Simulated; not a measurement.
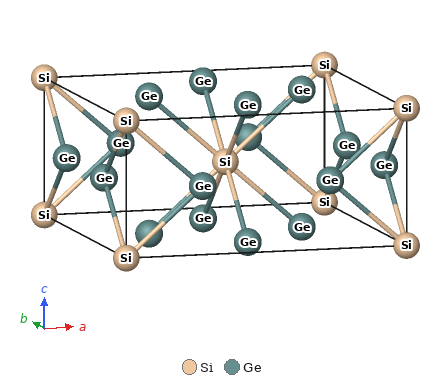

Ball-and-stick drawing of the structure, looking slightly off an axis. The edges of the conventional unit cell are marked. Cell: a = 7.38 Å, b = 7.38 Å, c = 3.51 Å, α = 90.00°, β = 90.00°, γ = 90.00°.

The cell started as a structure type filled with these elements by a generator (whether the compound takes this form wasn't checked). Earlier steps of the study may have refined or changed the cell and positions. It went into a calculation with the program.

State composition, symmetry and coordination.

The stoichiometry is SiGe4. The atoms follow space group I4/mmm (No. 139); the Bravais lattice is body-centred tetragonal. One cell contains 2 Si, 8 Ge, 10 atoms in all. Si is coordinated by eight Ge in a distorted cubic arrangement at about 2.7 Å. Ge is linked to two Si in a bent arrangement at about 2.7 Å. The bonds build SiGe4 chains along [001].

All computed values are from DFT PBE, scalar-relativistic, plane waves, PAW. Settings: a plane-wave cutoff of 420 eV, k-points about 0.20 Å⁻¹ apart, Gaussian smearing of 0.1 eV, no spin polarisation.

What is the electronic character?

No gap: in this calculation bands cross the Fermi level.

How charged are the atoms, by the Bader scheme?

Si -0.12 e; Ge +0.03 e.

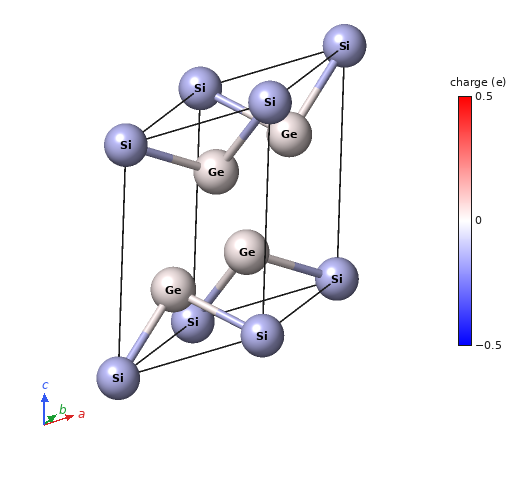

The atoms coloured by those charges. The run's cell of 5 atoms is drawn in a reduced setting, so axes and origin can differ from the first picture.

Has the structure come to rest?

Yes. All forces vanish to within 0.01 eV/Å. The pressure is 0.0 GPa, close to zero.

Time and hardware: the PBE single point behind this (5 atoms in its input) took 96 s (wall time) on one thread of Intel Xeon at 2.7 GHz, with a peak memory of 0.7 GiB. The command was `dft run input.yaml --threads 1 --pin off --max-ram 2560MiB --backend cpu --events-out ev --progress --plain --runs-dir out`. The host was shared with other jobs. The program was a development build.
